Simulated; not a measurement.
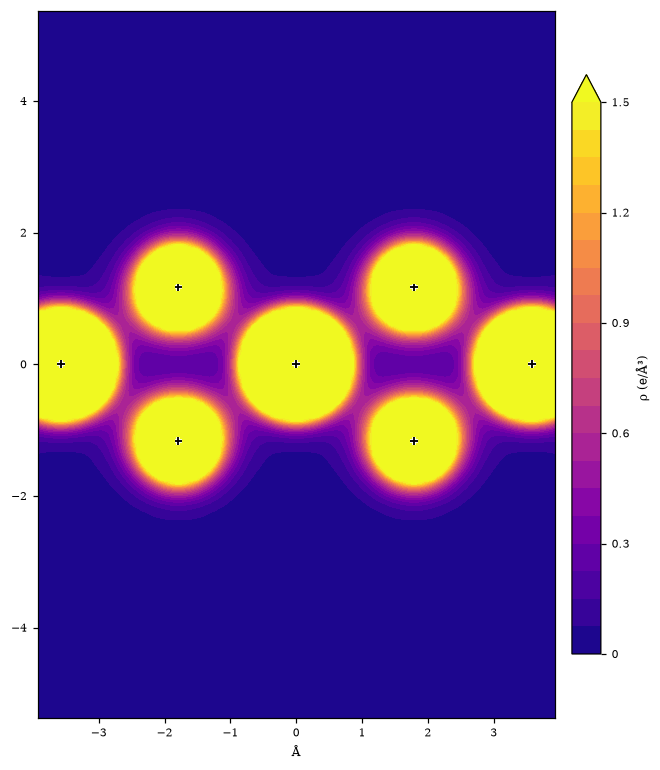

The valence electron density on a plane through atoms (crosses mark nuclei in the plane).

The calculation used DFT PBE, scalar-relativistic, plane waves, PAW.

Candidates:
A. ZnH2O2, a = 3.24 Å, b = 3.24 Å, c = 31.90 Å, α = 90.00°, β = 90.00°, γ = 120.00°. A structure generated by program, which may or may not match a known phase.
B. YCl, a = 3.74 Å, b = 3.74 Å, c = 36.10 Å, α = 90.00°, β = 90.00°, γ = 120.00°. A structure generated by program, which may or may not match a known phase.
C. HfF4, a = 3.58 Å, b = 3.58 Å, c = 28.50 Å, α = 90.00°, β = 90.00°, γ = 90.00°. A structure generated by program, which may or may not match a known phase.

Question: Which system is this?

Answer: Candidate C: HfF4 on the (100) plane of the calculation cell, a cut from vacuum to vacuum, which holds Hf and F. Hf–F (2.14 Å): ρ at the midpoint is about 0.6 e/Å³.

Time and hardware: 3 timed runs behind this (PBE cell relaxation; inputs of 4 to 5 atoms) took 26 s to 1.7 min of wall time each, on one thread of Intel Xeon Platinum 8259CL (Skylake/Cascade Lake). The hosts were shared, and the program was a development build.
